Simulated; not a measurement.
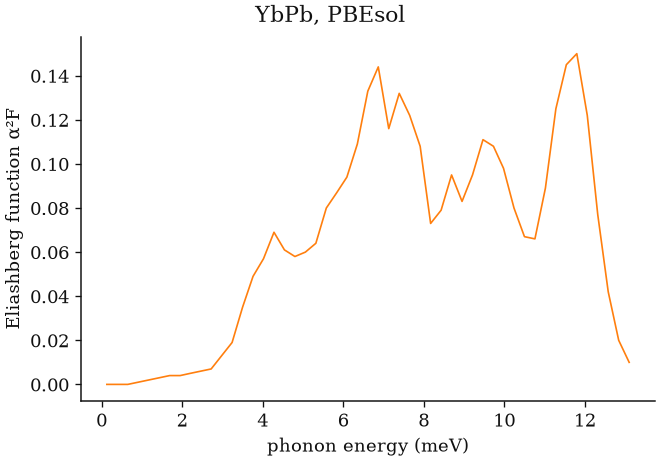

Method: plane-wave density functional theory, PAW datasets, Methfessel-Paxton smearing 0.2 eV: Eliashberg function alpha2F from a displaced supercell, averaged over each step of the axis. Level: PBEsol, no spin polarisation.

- PAW set: soft_2
- wave cutoff: 420 eV
- k mesh: 10×10×8
- supercell: (2, 2, 2)
- fine mesh: 20×20×16

The given structure:
```xyz
2
Lattice="3.5848 0.0000 0.0000 0.0000 3.5848 0.0000 0.0000 0.0000 4.2843" Properties=species:S:1:pos:R:3 pbc="T T T"
Yb    0.0000    0.0000    0.0000
Pb    1.7924    1.7924    2.1421
```

Caption: Eliashberg function α²F against phonon energy for YbPb, space group P4/mmm (No. 123) (cell built by us, not taken from a database).

One of the two strongest peaks, nearly equal, lies near 11.8 meV, with others near 6.9, 7.4 and 9.5 meV; the spectrum ends near 13.2 meV.

Keep in mind: 4f levels without a Hubbard U lie too near the Fermi level; no spin-orbit coupling, which matters for these elements; not converged in the fine mesh; small supercell, couplings not converged in it.

Input of the run:
```
crystal:
  lattice:
    - [3.5848266848, 0.0, 0.0]
    - [0.0, 3.5848266848, 0.0]
    - [0.0, 0.0, 4.2842830593]
  atoms:
    - { symbol: Yb, position: [0.0, 0.0, 0.0] }
    - { symbol: Pb, position: [0.5, 0.5, 0.5] }
basis:
  ecutwfc: 420
  ecutrho_ratio: 4
kpoints:
  mp_grid: { grid: [10, 10, 8] }
hamiltonian:
  xc: pbesol
scf:
  occupations: { method: methfessel_paxton, width: 0.2 }
output: {}
phonons:
  supercell: [2, 2, 2]
  qpath:
    path:
      - [[0.0, 0.0, 0.0], [0.0, 0.5, 0.0], [0.5, 0.5, 0.0], [0.0, 0.0, 0.0], [0.0, 0.0, 0.5], [0.0, 0.5, 0.5], [0.5, 0.5, 0.5], [0.0, 0.0, 0.5]]
      - [[0.0, 0.5, 0.0], [0.0, 0.5, 0.5]]
      - [[0.5, 0.5, 0.0], [0.5, 0.5, 0.5]]
    npoints: 6
  electrical_resistivity: { mesh: [20, 20, 16], temperatures: [50, 100, 200, 300, 500] }
  superconductivity: { mesh: [20, 20, 16], eliashberg_equations: false }
```

Launched with:
```bash
dft run input.yaml --threads 8 --pin off --max-ram 15360MiB --backend cpu --events-out ev --progress --plain --runs-dir out
```

The PBEsol phonon run behind this took 9.9 min (wall time) on 8 threads of Arm Neoverse V1, with a peak memory of 10 GiB. The host was shared, so the time is rough. The program was a development build.
